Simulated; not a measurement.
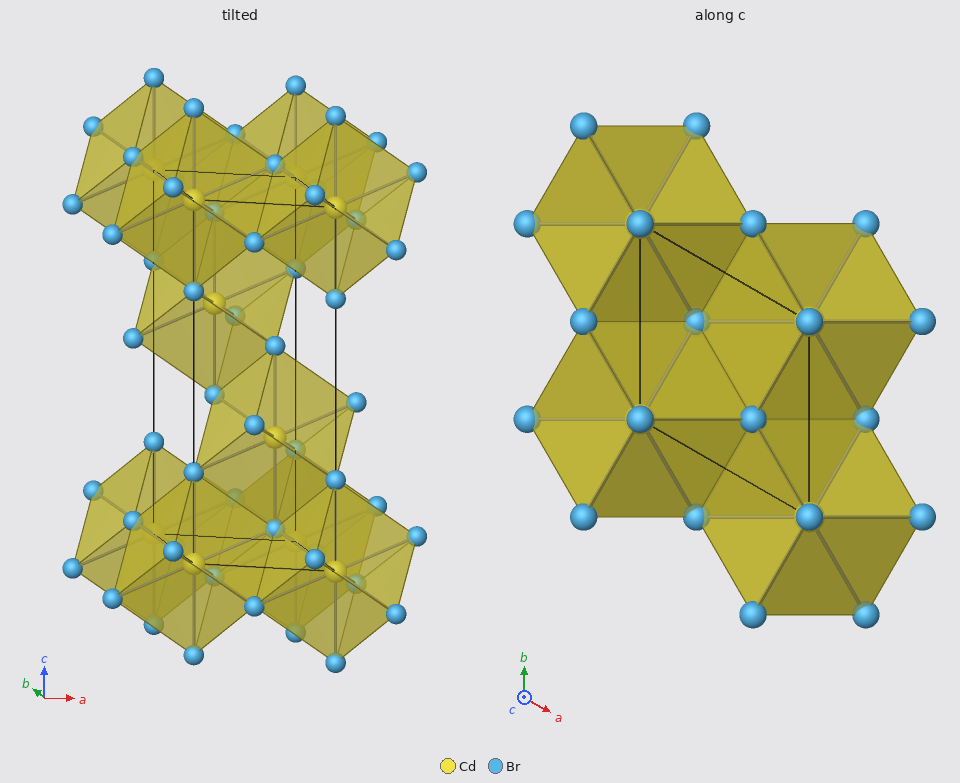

The figure gives a polyhedral picture of the atoms, viewed slightly off an axis and along the c axis. Atoms at the boundary of the conventional unit cell (the box) are drawn once for each face, edge or corner they touch. A few atoms beyond the faces are included.

CdBr₂, space group R-3m (No. 166), a = 4.908 Å, b = 4.908 Å, c = 12.510 Å, α = 90.00°, β = 90.00°, γ = 120.00°. The cell started as a structure type filled with these elements by a generator (whether the compound takes this form wasn't checked). The cell was then strained or its atoms displaced on purpose. It went into a calculation with the program.

This one geometry was computed with an electronic-structure code (DFT, plane waves, PAW) at three levels of theory: HSE06, PBE and r2SCAN. It was relaxed with r2SCAN and then strained.

**How does the band gap change with the level of theory?**

PBE: a gap of 0.26 eV, indirect; r2SCAN: a gap of 0.85 eV, indirect; HSE06: a gap of 1.33 eV, indirect.

**Collect the results in a table.**

| level | cutoff (eV) | k-mesh of the run's cell | gap (eV) | pressure (GPa) |
| --- | --- | --- | --- | --- |
| HSE06 | 420 | 4×4×4 | 1.33 | -1.5 |
| PBE | 420 | 6×6×6 | 0.26 | -0.3 |
| r2SCAN | 500 | 6×6×6 | 0.85 | -1.6 |

Gaps are taken on the k-mesh, the band path or extra points of each run.

Wall-clock times with 3 atoms in the input: PBE single point, 1 s; r2SCAN single point, 2.5 s; HSE06 single point, 21 s. They ran on 4 threads (processor not recorded). Launch command: `dft run input.yaml --threads 4 --pin off --max-ram 3686MiB --backend cpu --events-out ev --progress --plain --runs-dir out`. The times give a sense of scale, and aren't a controlled comparison. The program was a development build.
